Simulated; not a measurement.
Single-point calculation, with input and output: GdN (part 2 of 2)

Continued. System: GdN (Pm-3m, 2 atoms in the cell). Method: DFT PBE+U, spin-orbit coupling, plane waves, PAW, Ueff = 2 eV on Gd atom 1 f; cutoff 420 eV, 6×6×6 k-mesh, Gaussian smearing of 0.05 eV. The structure was built on a prototype by a generator; it need not be a known phase. It belongs to a series of runs on one base structure; here: random orbitals: random, high filling.

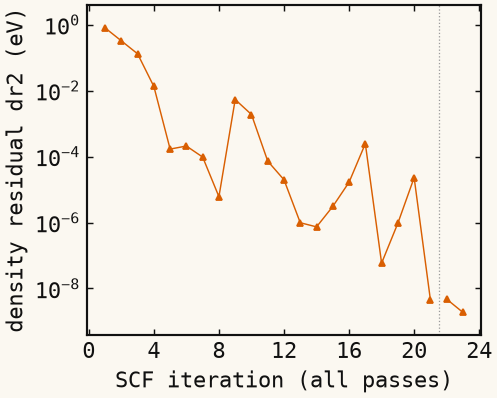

Figure 1. Convergence of the self-consistent field: density residual dr2 against the SCF iteration. The dotted line parts a first SCF on fewer bands from the closing SCF on all bands, which starts from the first one's density. The passes take 21 and 2 iterations.

```
SCF converged after 23 iterations (21 of them on 32 bands)
Magnetization: |M| = 6.9282 μB,  M = (+6.9282, +0.0000, +0.0000) μB
Absolute magnetization: 7.1561 μB (∫|m|, with the PAW one-centre terms)
  site 0: m = (+6.8654, +0.0000, +0.0000) μB, |m| = 6.8654 μB  (R = 1.07 Å)
  site 1: m = (-0.1122, +0.0000, +0.0000) μB, |m| = 0.1122 μB  (R = 1.07 Å)
Free energy (F): -9727.660073 eV
Harris-Foulkes:  -9727.660072 eV  (|F-HF|=6.09e-9)
Internal energy: -9727.658481 eV  (E = F + TS)
E sigma→0 (E₀):  -9727.659277 eV
Entropy (-TS):   -0.001592 eV (-0.796 meV/atom)
Fermi energy:    17.552377 eV
--- Per-component energies (eV) ---
  E_band       = 120.303638
  E_kinetic    = 537.903654
  E_local      = -1687.782494  (includes V_loc(G=0)·N_el)
  E_nonlocal   = 332.459497
  E_hartree    = 699.935255
  E_xc         = -296.393760
  E_vxc        = -333.506777  (∫ρ·V_xc dr)
  E_hubbard    = 0.135459  (on-site DFT+U / exact-exchange correction)
  E_vhub       = -6.834676  (the Hubbard potential's part of the band-sum identity)
  E_paw        = -6585.163924  (= ΣΔE_a)
  E_vpaw       = -121.805698  (= ΣTr[D̂ρ^β])
  E_aug_tail   = 0.000090  (compensation charges beyond the density's cutoff)
  E_ewald      = -2728.752258
  E_smearing   = -0.001592  (= −TS)
  E_closure    = 0.000000  (closes the sum)
  Σ components = -9727.660073   (vs F -9727.660073, Δ=0.00e0)
--- Hubbard shell moments (per corrected site; Tr N, ν in electrons; μ in μ_B) ---
  shell 0: Tr N=7.1053  μ_S=(+6.8150, -0.0000, +0.0000)  μ_L=(+0.0384, -0.0000, -0.0000)  μ=(+6.8534, -0.0000, +0.0000)  ν=0.2120 along (+1.000, +0.000, +0.000)
--- Specified on-site occupations, and those of the state reported ---
  electrons in the specified blocks: 6.9300 specified, 7.1053 found
  site 0 (l=f): largest change of an orbital's occupation 0.0887; electrons 6.9300 specified, 7.1053 found; spectral distance 0.0821
--- Forces (eV/Å), atoms counted from 1 ---
  atom   1  Gd     0.00000000     0.00000000    -0.00000000
  atom   2  N      0.00000000    -0.00000000    -0.00000000
  max |Σ_I F_I| component: 2.17e-19 eV/Å
--- Stress (GPa, compression-positive) ---
        7.073452      -0.000000       0.000000
       -0.000000       6.984190       0.000000
        0.000000       0.000000       6.984190
  P = ⅓ Tr σ = 7.0139 GPa (70.139 kbar)
--- Band table (eV; the first three rows and the last of 40) ---
  k-point 0: bands = ["-27.0973", "-24.1036", "-6.3263", "-5.5782", "-2.3851", "-1.3257", "-0.6871", "-0.1688", "3.9310", "3.9368", "12.3634", "12.5255", "12.5511", "12.6693", "12.7712", "12.9980", "13.0161", "16.4161", "16.4166", "17.2691", "17.3366", "17.3855", "17.3884", "17.4298", "17.9376", "17.9917", "18.0333", "19.6840", "19.7037", "19.8178", "20.1411", "20.3735", "20.4581", "20.6359", "22.5106", "23.2436"]
  k-point 1: bands = ["-27.0496", "-24.0459", "-6.5083", "-5.6462", "-2.7036", "-1.6189", "-0.6809", "-0.4712", "4.4389", "4.5440", "12.3429", "12.5243", "12.5374", "12.7022", "12.7500", "12.9910", "13.0140", "15.5692", "15.7700", "16.6700", "17.1125", "17.1157", "17.5355", "17.5446", "17.6331", "18.7301", "18.8897", "19.6951", "19.7034", "19.8253", "20.1253", "20.3449", "20.3628", "20.8700", "23.8282", "24.4942"]
  k-point 2: bands = ["-26.9522", "-23.9277", "-6.9419", "-5.8503", "-3.1454", "-2.3278", "-0.5949", "-0.5367", "5.3916", "5.5687", "12.3212", "12.4751", "12.5550", "12.7423", "12.7860", "13.0212", "13.0245", "13.6533", "13.8001", "16.5775", "16.5791", "16.6777", "16.6780", "17.2333", "18.2243", "19.4500", "19.5808", "19.7068", "19.8896", "20.0522", "20.2488", "20.3142", "22.0769", "23.1601", "25.2227", "25.2388"]
  k-point 39: bands = ["-26.5403", "-23.4342", "-7.3507", "-6.6457", "-3.7737", "-2.7698", "-2.1779", "-1.7000", "5.8699", "5.9623", "12.4118", "12.5394", "12.5524", "12.5672", "12.6487", "12.6698", "12.6982", "12.7287", "12.7438", "12.7529", "12.9027", "13.0975", "13.1724", "19.5956", "19.8219", "19.8444", "19.8713", "20.1609", "20.2934", "20.2959", "25.6966", "25.7389", "25.8024", "26.3003", "26.3786", "26.4236"]
Occupation matrices written to [file]
--- Löwdin populations: 2 sites ---
  site symbol       q [e]
     0     Gd     17.3245
     1      N      5.6314
  spilling = 0.001919 (of n_electrons = 23.000000)
--- Occupation matrices: 1 shell (run DFT+U table (all-electron-ortho-atomic); ε = 1.13e-2) ---
  Gd0 f_4F: site group Oh (m-3m)
  Gd0 f_4F spinor Tr n = 7.1053  λ = 0.010 0.011 0.011 0.012 0.013 0.014 0.051 0.995 0.996 0.996 0.998 0.999 0.999 0.999  [6× z3 0.17 (T1u 0.50) G3/2u(0.66) | xyz 0.99 (A2u 0.99) E5/2u(0.99) | 7× yz2 0.14 (T2u 0.43) G3/2u(0.58)]
  specified occupation → Gd0 f_4F spinor: matrix, ‖Δ‖_F = 0.2247, Tr Δ = -0.1753, displaced = 0.3885, d_λ = 0.0821; orbital distance = 0.2167
  Tr n, λ and their labels are of the run-group-symmetrised matrices; stabiliser: 16 of 96 elements of G0×{1,Θ} (closed), max defect 3.8e-15 at τ = 2.4e-3
```

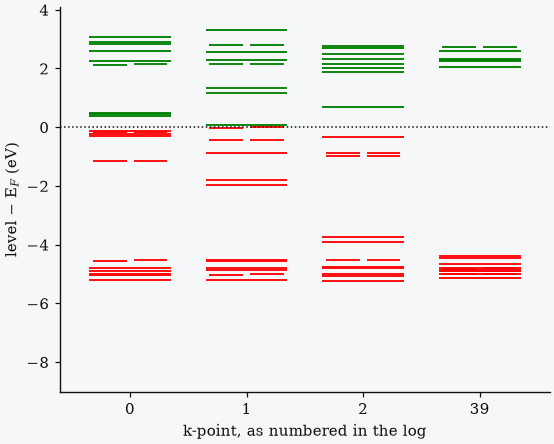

Figure 2. Kohn–Sham levels near the Fermi level (dotted) at the few k-points that the log prints; levels within 0.02 eV of each other stand side by side. The system is metallic on the full mesh.

This output came from the following input.

The input:
```yaml
crystal:
  lattice:
    - [2.99355465, 0.0, 0.0]
    - [0.0, 2.99355465, 0.0]
    - [0.0, 0.0, 2.99355465]
  atoms:
    - { symbol: Gd, position: [0.0, 0.0, 0.0], spin: 7.0, spin_axis: [1.0, 0.0, 0.0] }
    - { symbol: "N", position: [0.5, 0.5, 0.5] }
basis:
  ecutwfc: 420
  ecutrho_ratio: 4
kpoints:
  mp_grid: { grid: [6, 6, 6] }
hamiltonian:
  xc: pbe
  hubbard:
    sites:
      - { site: 0, l: f, u_eff: 2.0, starting_ns: [{ occupation_matrix: s0 }] }
    occupation_matrices:
      s0:
        spinor_matrix:
          - [[0.495, 0.0], [0.0, 0.0], [0.0, 0.0], [0.0, 0.0], [0.0, 0.0], [0.0, 0.0], [0.0, 0.0], [0.475, 0.0], [0.0, 0.0], [0.0, 0.0], [0.0, 0.0], [0.0, 0.0], [0.0, 0.0], [0.0, 0.0]]
          - [[0.0, 0.0], [0.495, 0.0], [0.0, 0.0], [0.0, 0.0], [0.0, 0.0], [0.0, 0.0], [0.0, 0.0], [0.0, 0.0], [0.475, 0.0], [0.0, 0.0], [0.0, 0.0], [0.0, 0.0], [0.0, 0.0], [0.0, 0.0]]
          - [[0.0, 0.0], [0.0, 0.0], [0.495, 0.0], [0.0, 0.0], [0.0, 0.0], [0.0, 0.0], [0.0, 0.0], [0.0, 0.0], [0.0, 0.0], [0.475, 0.0], [0.0, 0.0], [0.0, 0.0], [0.0, 0.0], [0.0, 0.0]]
          - [[0.0, 0.0], [0.0, 0.0], [0.0, 0.0], [0.495, 0.0], [0.0, 0.0], [0.0, 0.0], [0.0, 0.0], [0.0, 0.0], [0.0, 0.0], [0.0, 0.0], [0.475, 0.0], [0.0, 0.0], [0.0, 0.0], [0.0, 0.0]]
          - [[0.0, 0.0], [0.0, 0.0], [0.0, 0.0], [0.0, 0.0], [0.495, 0.0], [0.0, 0.0], [0.0, 0.0], [0.0, 0.0], [0.0, 0.0], [0.0, 0.0], [0.0, 0.0], [0.475, 0.0], [0.0, 0.0], [0.0, 0.0]]
          - [[0.0, 0.0], [0.0, 0.0], [0.0, 0.0], [0.0, 0.0], [0.0, 0.0], [0.495, 0.0], [0.0, 0.0], [0.0, 0.0], [0.0, 0.0], [0.0, 0.0], [0.0, 0.0], [0.0, 0.0], [0.475, 0.0], [0.0, 0.0]]
          - [[0.0, 0.0], [0.0, 0.0], [0.0, 0.0], [0.0, 0.0], [0.0, 0.0], [0.0, 0.0], [0.495, 0.0], [0.0, 0.0], [0.0, 0.0], [0.0, 0.0], [0.0, 0.0], [0.0, 0.0], [0.0, 0.0], [0.475, 0.0]]
          - [[0.475, 0.0], [0.0, 0.0], [0.0, 0.0], [0.0, 0.0], [0.0, 0.0], [0.0, 0.0], [0.0, 0.0], [0.495, 0.0], [0.0, 0.0], [0.0, 0.0], [0.0, 0.0], [0.0, 0.0], [0.0, 0.0], [0.0, 0.0]]
          - [[0.0, 0.0], [0.475, 0.0], [0.0, 0.0], [0.0, 0.0], [0.0, 0.0], [0.0, 0.0], [0.0, 0.0], [0.0, 0.0], [0.495, 0.0], [0.0, 0.0], [0.0, 0.0], [0.0, 0.0], [0.0, 0.0], [0.0, 0.0]]
          - [[0.0, 0.0], [0.0, 0.0], [0.475, 0.0], [0.0, 0.0], [0.0, 0.0], [0.0, 0.0], [0.0, 0.0], [0.0, 0.0], [0.0, 0.0], [0.495, 0.0], [0.0, 0.0], [0.0, 0.0], [0.0, 0.0], [0.0, 0.0]]
          - [[0.0, 0.0], [0.0, 0.0], [0.0, 0.0], [0.475, 0.0], [0.0, 0.0], [0.0, 0.0], [0.0, 0.0], [0.0, 0.0], [0.0, 0.0], [0.0, 0.0], [0.495, 0.0], [0.0, 0.0], [0.0, 0.0], [0.0, 0.0]]
          - [[0.0, 0.0], [0.0, 0.0], [0.0, 0.0], [0.0, 0.0], [0.475, 0.0], [0.0, 0.0], [0.0, 0.0], [0.0, 0.0], [0.0, 0.0], [0.0, 0.0], [0.0, 0.0], [0.495, 0.0], [0.0, 0.0], [0.0, 0.0]]
          - [[0.0, 0.0], [0.0, 0.0], [0.0, 0.0], [0.0, 0.0], [0.0, 0.0], [0.475, 0.0], [0.0, 0.0], [0.0, 0.0], [0.0, 0.0], [0.0, 0.0], [0.0, 0.0], [0.0, 0.0], [0.495, 0.0], [0.0, 0.0]]
          - [[0.0, 0.0], [0.0, 0.0], [0.0, 0.0], [0.0, 0.0], [0.0, 0.0], [0.0, 0.0], [0.475, 0.0], [0.0, 0.0], [0.0, 0.0], [0.0, 0.0], [0.0, 0.0], [0.0, 0.0], [0.0, 0.0], [0.495, 0.0]]
    ns_hold: { iters: 12 }
scf:
  occupations: { method: gaussian, width: 0.05 }
  lower_state_search: "off"
  max_iter: 150
output:
  forces: true
  stress: true
  eigenvalues: true
  populations: true
  hubbard: { sites: [{ site: 0, l: f }] }
magnetization:
  noncollinear: true
  spin_orbit: true
```

Launch command:
```bash
dft run input.yaml --threads 2 --pin off --max-ram 3072MiB --backend cpu --events-out ev --progress --plain --runs-dir out
```

Summary:

| quantity | value |
| --- | --- |
| outcome | converged |
| space group (tolerance 0.01 Å) | Pm-3m (221) |
| electrons treated | 23 |
| free energy | −9727.6601 eV |
| Fermi energy | 17.552 eV |
| gap on the k-point mesh | none (metallic) |
| net moment of the cell | 6.93 μB |
| integrated absolute moment | 7.16 μB |
| pressure | 7.01 GPa |
| largest force (length of the vector) | under 0.001 eV/Å |
| hardware | 2 threads of Arm Neoverse V2, 112 GiB of memory available, shared host |
| wall time | 25 s (CPU time 50 s) |
| peak memory | 0.5 GiB |

Notes:

Warnings of the run: the SCF threshold is looser than advised for the printed stress. The cell is under a pressure of 7.0 GPa at this level, so it is not at its volume of zero pressure.
